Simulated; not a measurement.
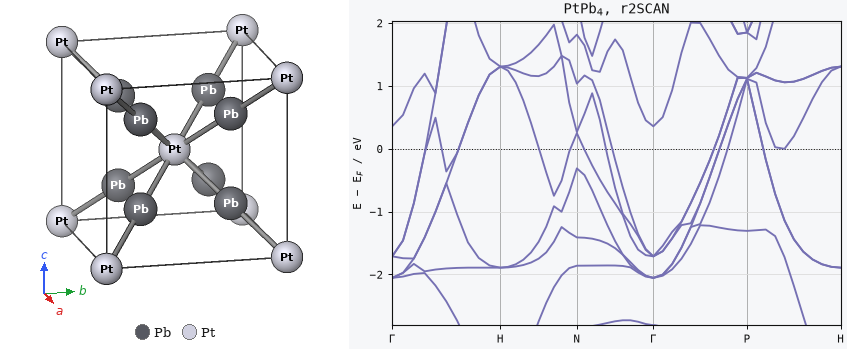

Band structure, beside the structure. Energies are counted from the Fermi level.

System: PtPb4, space group Im-3m (No. 229), 5 atoms in the cell, a structure borrowed from another compound.

```
Pb Pt
1.0
    -3.29872    3.29872    3.29872
     3.29872   -3.29872    3.29872
     3.29872    3.29872   -3.29872
Pb Pt
4 1
Direct
  0.50000 0.50000 0.50000
  0.50000 0.00000 0.00000
  0.00000 0.00000 0.50000
  0.00000 0.50000 0.00000
  0.00000 0.00000 0.00000
```

Method: DFT with r2SCAN, PAW plane waves, no spin polarisation, 7×7×7 k mesh, 500 eV cutoff.

Question: Does this material conduct, going by its bands?

Answer: A metal: 5 bands cross the Fermi level along this path.

Question: On which lines of the path do bands cross the Fermi level?

Answer: Bands cross the Fermi level on every line of the path.

Question: Which levels at H lie nearest to the Fermi level?

Answer: At H the nearest levels lie 1.89 eV below and 1.31 eV above the Fermi level.

The structure was built from a prototype or by substitution, so it need not be a known phase. Spin-orbit coupling is left out, which matters for Pb and Pt.

The run behind this (5 atoms in its input) took 47 s on one thread (processor not recorded). The program was a development build.
